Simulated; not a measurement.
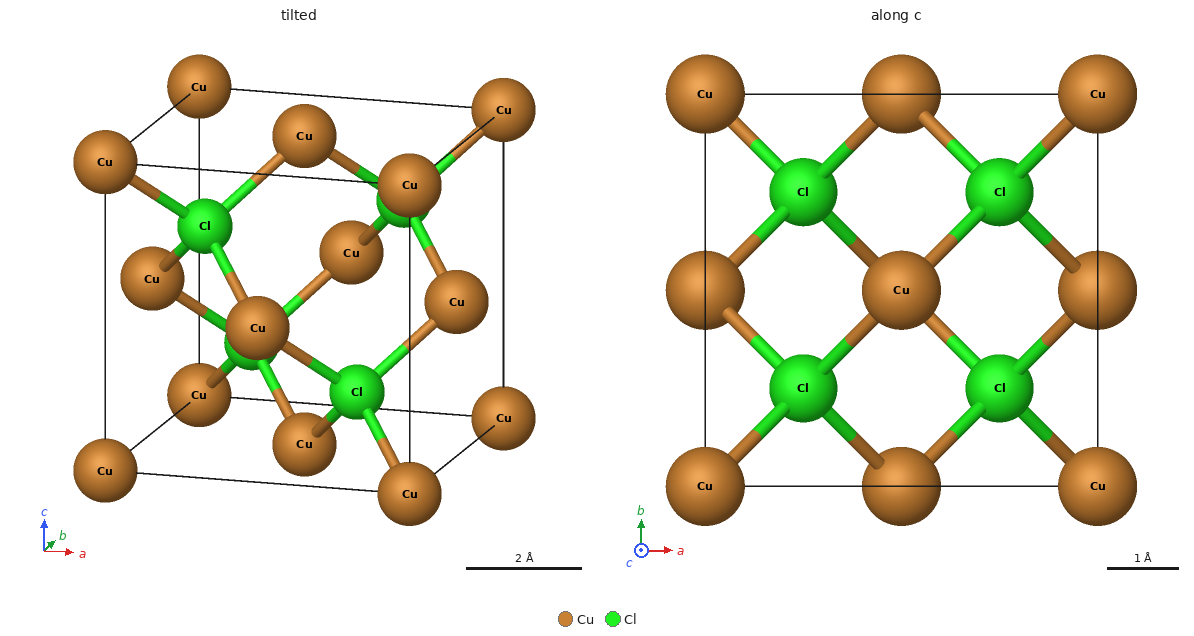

View slightly off an axis and along the c axis, drawn as a ball-and-stick model. One conventional unit cell is framed, with atoms on its boundary repeated.

CuCl, zinc blende (sphalerite type), space group F-43m (No. 216), a = 5.585 Å, b = 5.585 Å, c = 5.585 Å, α = 90.00°, β = 90.00°, γ = 90.00°. The structure comes from a structure type filled with these elements by a generator (whether the compound takes this form wasn't checked). The cell was then strained or its atoms displaced on purpose. It was the input of a calculation with the program.

This one geometry was computed with an electronic-structure code (DFT, plane waves, PAW) at three levels of theory: r2SCAN, HSE06 and PBE. It was relaxed with r2SCAN and then strained.

Which level gives the highest pressure at this volume, and what does that say about its equilibrium volume?

Answer. Highest: HSE06 (-2.8 GPa), which points to the largest equilibrium volume. Lowest, with the smallest volume: r2SCAN (-5.2 GPa). Levels within 0.5 GPa of each other can't be told apart.

How does the band gap change with the level of theory?

Answer. PBE: a gap of 0.39 eV, direct; r2SCAN: a gap of 0.74 eV, direct; HSE06: a gap of 2.28 eV, direct.

Collect the results in a table.

Answer.
| level | cutoff (eV) | k-mesh of the run's cell | gap (eV) | pressure (GPa) |
| --- | --- | --- | --- | --- |
| r2SCAN | 500 | 8×8×8 | 0.74 | -5.2 |
| HSE06 | 420 | 6×6×6 | 2.28 | -2.8 |
| PBE | 420 | 8×8×8 | 0.39 | -3.4 |

Gaps are taken on the k-mesh, the band path or extra points of each run.

Wall-clock times with 2 atoms in the input: PBE single point, 0.72 s; r2SCAN single point, 1.3 s; HSE06 single point, 20 s. They ran on 4 threads (processor not recorded). Launch command: `dft run input.yaml --threads 4 --pin off --max-ram 3686MiB --backend cpu --events-out ev --progress --plain --runs-dir out`. This isn't a like-for-like benchmark. The program was a development build.
